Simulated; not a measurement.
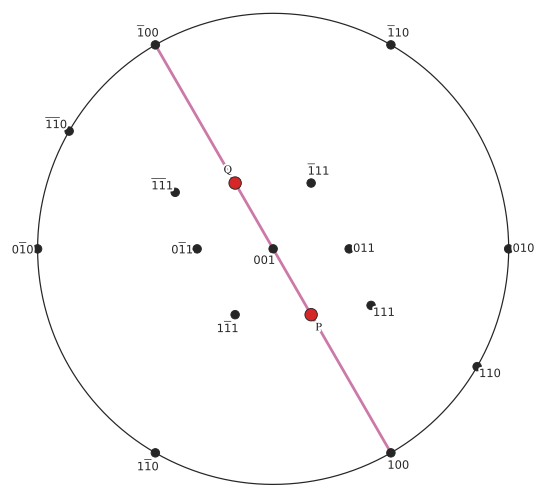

Crystal: Ga, coordinates from a relaxation with the program, DFT r2SCAN, scalar-relativistic, plane waves, PAW; the starting structure was generated, so it need not be a known form of this composition. Stereographic projection of plane normals (upper hemisphere) centred on (0 0 1). The drawing is computed from the coordinates (standard cell, symmetry found to 0.002 Å).

a = 4.360 Å, b = 4.360 Å, c = 2.720 Å, α = 90.00°, β = 90.00°, γ = 120.00°.

Index the poles marked P, Q.

P is (1 0 1), in four indices (1 0 −1 1), 35.8° from the centre; Q is (−1 0 1), in four indices (−1 0 1 1), 35.8° from the centre.

Which zone does the coloured great circle trace?

The zone [0 1 0]: its poles satisfy k = 0.

What is the angle between the normals of (0 1 1) and (0 1 0), and what are their d_hkl = 1/|g|?

54.2°; d = 2.207 Å and 3.776 Å.

Timing: the r2SCAN cell relaxation behind this (2 atoms in its input) took 63 s of wall time on one thread (processor not recorded). The program was a development build.
